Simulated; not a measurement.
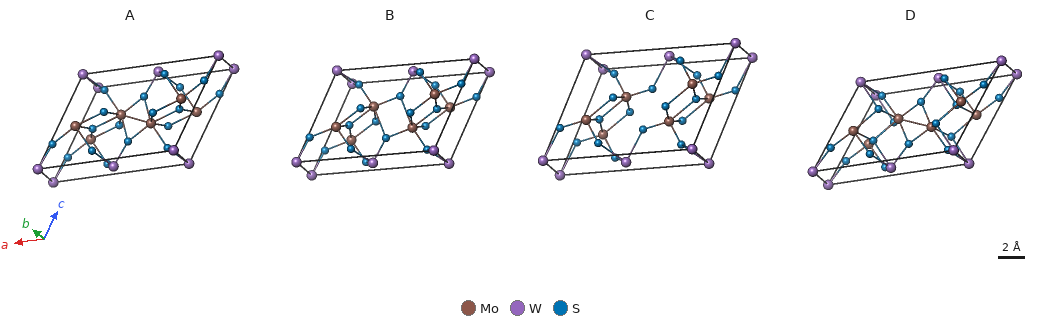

4 geometries from one relaxation of crystalline Mo₂WS₆ (built on the V2CdO6-12 type type), in shuffled order. The picture is a ball-and-stick view of the conventional cell (2 times the calculation's cell), seen from a free direction. Lengths and directions refer to the drawn axes.

All numbers below come from an electronic-structure code, DFT, PBEsol, plane waves, PAW. (plane-wave cutoff 420 eV; k-point mesh 6 × 6 × 4; occupations fermi dirac; smearing width 0.03 eV; no spin polarisation; cell and atoms relaxed; force threshold 0.01 eV/Å; at most 120 steps)

Q: Put them in the order of the run, from the start to the converged end.

A: C, B, A, D. They are steps 0, 3, 8, 21, at +831 meV per atom, +137 meV per atom, +61.9 meV per atom relative to the last. Over 18 accepted moves (21 points after the start) the energy falls by 831 meV per atom. The largest force component goes from 1.5 to 0.0068 eV/Å. The pressure goes from −13.23 to −0.01 GPa. The line search rejected the trial steps at points 9, 19 of the run, counted from 0. At 1 point the geometry stayed and the basis and grid were re-selected for the new cell (energy shift of 0.4 meV per atom at most each time). The largest moves relative to the cell, 0.62 Å, are those of S atoms. By element the largest moves are S 0.62 Å, Mo 0.43 Å. W stays in place. Cell: a 12.386 → 11.723 Å (−5.4 %), b 4.679 → 4.262 Å (−8.9 %), c 9.191 → 8.113 Å (−11.7 %), β 113.1° → 123.5°. Volume −31.0 %. Near-neighbour distances that change, for instance: S–W 4.313 → 2.761 Å, Mo–Mo 4.235 → 2.882 Å, S–S 3.893 → 2.606 Å, S–S 3.553 → 2.727 Å. New bonds form: Mo–Mo (4.23 → 2.88 Å), Mo–S (3.11 → 2.30 Å), S–W (4.31 → 2.76 Å). Among the angles between lasting bonds that change: Mo–S–W 131.6° → 162.3°, S–Mo–S 98.7° → 69.1°, S–Mo–S 156.1° → 175.5°. The space group stays C2/m (No. 12).

Run time: the PBEsol relaxation behind this (9 atoms in its input) took 2.6 min (wall time) on 4 threads of Arm Neoverse V2, with a peak memory of 0.92 GiB. The command was `dft run input.yaml --threads 4 --pin off --max-ram 4608MiB --backend cpu --events-out ev --progress --plain --runs-dir out`. The host was shared with other jobs. The program was a development build.
